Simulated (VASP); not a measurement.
The VASP input:

POSCAR:
```
CaF2                                    
1.0
   -0.0000000000      2.6665981209      2.6665981209
    2.6665981209      0.0000000000      2.6665981209
    2.6665981209      2.6665981209      0.0000000000
  Ca              F             
     1     2
Direct
     0.0000000000000000    0.0000000000000000    0.0000000000000000
     0.2500000000000000    0.2500000000000000    0.2500000000000000
     0.7500000000000000    0.7500000000000000    0.7500000000000000
```

INCAR.step1:
```
SYSTEM = CaF2
PREC = Accurate ; ENCUT = 520
EDIFF = 1E-6 ; ISMEAR = 0
SIGMA = 0.02 ; LREAL = .False.
LASPH = .True. ; NELM = 80
ALGO = Normal ; ISIF = 2
LWAVE = .False. ; LCHARG = .True.
GGA = CA
```

KPOINTS.step1:
```
regular mesh
0
Gamma
  10 10 10
  0 0 0
```

INCAR.step2:
```
SYSTEM = CaF2
PREC = Accurate ; ENCUT = 520
EDIFF = 1E-6 ; ISMEAR = 0
SIGMA = 0.05 ; LREAL = .False.
LASPH = .True. ; NELM = 80
ALGO = Normal ; ISIF = 2
LWAVE = .False. ; LCHARG = .False.
GGA = CA ; ICHARG = 11
```

KPOINTS.step2:
```
path GXWKGLUWLK,UX
15
line-mode
reciprocal
 0.0000000000  0.0000000000  0.0000000000  G
 0.5000000000  0.0000000000  0.5000000000  X

 0.5000000000  0.0000000000  0.5000000000  X
 0.5000000000  0.2500000000  0.7500000000  W

 0.5000000000  0.2500000000  0.7500000000  W
 0.3750000000  0.3750000000  0.7500000000  K

 0.3750000000  0.3750000000  0.7500000000  K
 0.0000000000  0.0000000000  0.0000000000  G

 0.0000000000  0.0000000000  0.0000000000  G
 0.5000000000  0.5000000000  0.5000000000  L

 0.5000000000  0.5000000000  0.5000000000  L
 0.6250000000  0.2500000000  0.6250000000  U

 0.6250000000  0.2500000000  0.6250000000  U
 0.5000000000  0.2500000000  0.7500000000  W

 0.5000000000  0.2500000000  0.7500000000  W
 0.5000000000  0.5000000000  0.5000000000  L

 0.5000000000  0.5000000000  0.5000000000  L
 0.3750000000  0.3750000000  0.7500000000  K

 0.6250000000  0.2500000000  0.6250000000  U
 0.5000000000  0.0000000000  0.5000000000  X
```

System: fluorite-type CaF2, space group Fm-3m, 3 atoms in the primitive cell.

Computed with VASP 6.6.1: LDA, VASP PAW LDA potentials, release 64 (Ca_sv, F), no spin polarisation, no spin-orbit coupling, 10×10×10 k mesh, 520 eV cutoff, Gaussian smearing of 0.02 eV.

What will the band structure look like? The path is Γ–X–W–K–Γ–L–U–W–L–K|U–X.

An insulator. The gap along this path is 7.33 eV and indirect, from the valence-band top at X to the conduction-band bottom at Γ; the smallest direct gap is 7.60 eV, at Γ. The top valence level at X is a single band, not degenerate (spin aside). The direct gaps are 7.60 eV at Γ, 8.44 eV at U and 8.51 eV at W.

LDA, GGA and most meta-GGA functionals understate gaps. The cell was built from a pattern and not relaxed, so its bond lengths can be off.

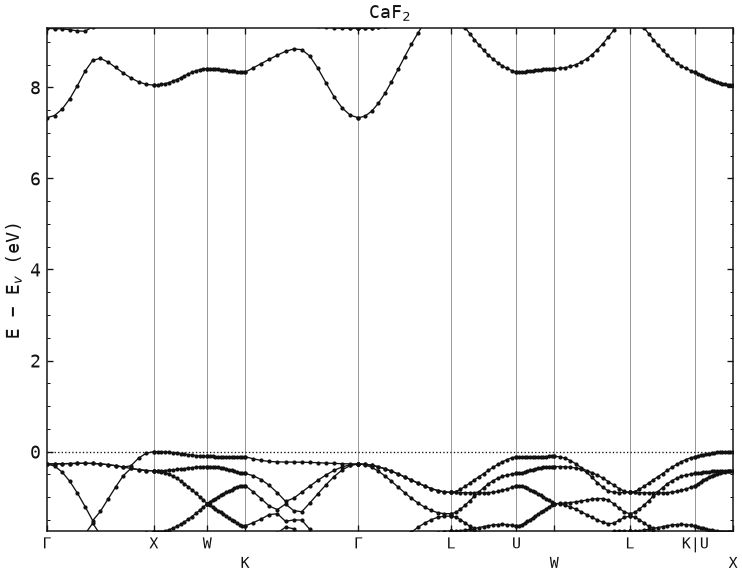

Band structure. Energies are counted from the top of the valence band.

Cost: the LDA band structure behind this (3 atoms in its input) took 28 s on one MPI rank of Intel Xeon 6975P-C (Granite Rapids). Command: `mpirun -np 1 vasp_std > vasp.out`. The host was shared with other jobs.
